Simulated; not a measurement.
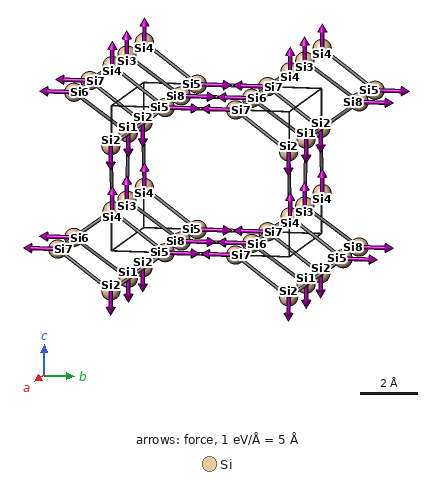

Starting geometry of crystalline Si (a generated structure, set up in Pmma) with the computed forces as purple arrows. The picture is a ball-and-stick view of the cell of the calculation, seen slightly off an axis.

Computed with DFT PBE, scalar-relativistic, plane waves, PAW.

Input
```yaml
crystal:
  lattice:
    - [5.3390263645, 0.0, 0.0]
    - [0.0, 6.3843589594, 0.0]
    - [0.0, 0.0, 5.1576403523]
  atoms:
    - { symbol: Si, position: [0.4785221842, 0.0, 0.7276399507] }
    - { symbol: Si, position: [0.0214778158, 0.0, 0.7276399507] }
    - { symbol: Si, position: [0.5214778158, 0.0, 0.2723600493] }
    - { symbol: Si, position: [0.9785221842, 0.0, 0.2723600493] }
    - { symbol: Si, position: [0.0, 0.3022142553, 0.0] }
    - { symbol: Si, position: [0.5, 0.6977857447, 0.0] }
    - { symbol: Si, position: [0.0, 0.6977857447, 0.0] }
    - { symbol: Si, position: [0.5, 0.3022142553, 0.0] }
basis:
  ecutwfc: 420
kpoints:
  mp_grid: { grid: [8, 6, 8] }
hamiltonian:
  xc: pbe
scf:
  occupations: { method: gaussian, width: 0.1 }
output:
  forces: true
  stress: true
  eigenvalues: true
  write_density: true
  write_potential: true
  elf: true
  volumetric_format: npy
relax:
  adjacent_minimum: "off"
  f_tol: 0.01
  max_steps: 80
  cell: { stress_tol: 0.05 }
```

Command:
```bash
dft run input.yaml --threads 1 --pin off --max-ram 2560MiB --backend cpu --events-out ev --progress --plain --runs-dir out
```

Is this structure relaxed? If not, where do the atoms go?

It isn't relaxed: the largest force vector, on Si atoms, is 0.25 eV/Å. The final displacements have little in common with the starting forces (cosine between the two patterns 0.16). Over 12 accepted moves (15 points after the start) the energy falls by 0.355 eV per cell of the calculation. The largest force component goes from 0.25 to 0.00067 eV/Å. Pressure: 0.15 GPa at the start and 0.01 GPa at the end. The line search rejected the trial step at point 8 of the run, counted from 0. The SCF was repeated twice at an unchanged geometry on a basis and grid sized afresh for the cell, which shifted the energy by 6.6 meV per cell of the calculation at most. The largest moves relative to the cell, 0.18 Å, are those of Si1, Si2, Si3 and Si4. Si1 goes along [−1 0 −1]. The volume changes by +4.9 %, with a 5.339 → 5.689 Å (+6.5 %), b 6.384 → 5.792 Å (−9.3 %), c 5.158 → 5.598 Å (+8.5 %). Some distances before and after: Si1–Si3 2.819 → 3.342 Å, Si1–Si2 2.899 → 3.343 Å, Si5–Si7 2.525 → 2.404 Å, Si1–Si2 (another image) 2.440 → 2.346 Å. Bond angles that change, for instance: Si6–Si1–Si8 107.7° → 90.8°, Si2–Si5–Si4 72.3° → 89.2°, Si2–Si5–Si7 143.9° → 135.4°. The space group stays Pmma (No. 51). Cost: 8.7 min on 1 thread of Arm Neoverse V1, on a shared host, peak memory 0.62 GiB.
